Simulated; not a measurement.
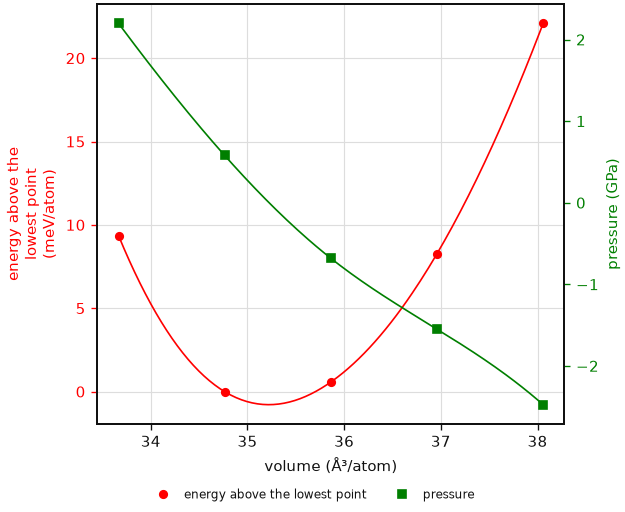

The figure shows the energy above the lowest point and pressure against volume for InSb, space group F-43m (No. 216) (one of a set of cubic test structures, which need not be the stable phase).

How it was computed, with a development build: equation of state of a cubic crystal from periodic Kohn-Sham density functional theory without spin; pressure corrected for the finite basis. Level: HSE06.

- structure type: zinc blende
- atoms in cell: 2
- space group number: 216
- lattice centring: face-centred primitive
- k mesh: 4×4×4
- occupation method: Fermi–Dirac
- occupation width: 0.05 eV
- wave cutoff: 700 eV
- datasets: hard PAW
- density tolerance: 1e-10 eV
- bands: 27
- density cutoff ratio: 4
- search for lower states: default
- exchange singularity: regularized

Where does the curve of the energy above the lowest point have its lowest point?

Answer. The lowest computed point is at volume 34.76 Å³/atom (0.0 meV/atom), and no other minimum shows among the points.

What does the pressure do across the range?

Answer. It falls from 2.199 GPa at volume 33.67 Å³/atom to −2.474 GPa at 38.06 Å³/atom, and changes sign near 35.3 Å³/atom.

Caveats: coarse k-mesh, values are not converged in k; pseudopotentials made with PBE, not this functional.
